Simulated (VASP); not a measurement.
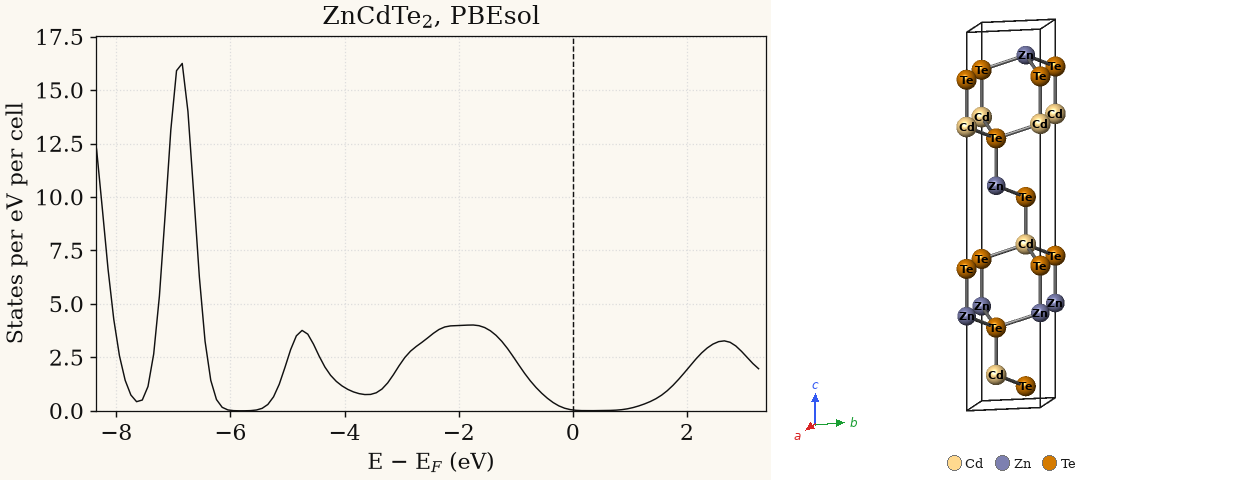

Density of states of ZnCdTe₂, space group R3m (No. 160), 4 atoms in the primitive cell (a = 4.481 Å, c = 21.955 Å (hexagonal axes)), beside the structure. Method: PBEsol, VASP PAW PBE potentials, release 64 (Cd, Zn, Te), no spin polarisation, no spin-orbit coupling, 9×9×9 k mesh, 520 eV cutoff, Gaussian smearing of 0.02 eV (VASP 6.6.1). Energies are counted from the Fermi level, put mid-gap where there is a gap. The DOS curve is built from the levels of the k mesh with Gaussians 0.55 eV wide, which also blur the band edges; ripples of that width can come from the mesh.

There is a gap; over the k points computed it is 0.69 eV (direct to within 0.02 eV). Within the window shown, the tallest peak of the filled states lies 6.5 eV under the valence-band top, at about 16 states per eV and cell.

The PAW data sets were made with another functional. Spin-orbit coupling is left out, which matters for Te. LDA, GGA and most meta-GGA functionals understate gaps. The cell was built from a prototype, and whether it is the stable form of this composition wasn't checked.

Timing: the PBEsol band structure behind this (4 atoms in its input) took 3.9 min of wall time on one MPI rank of Intel Xeon 6975P-C (Granite Rapids). Launch command: `mpirun -np 1 vasp_std > vasp.out`. The host was shared with other jobs, which can slow a run.
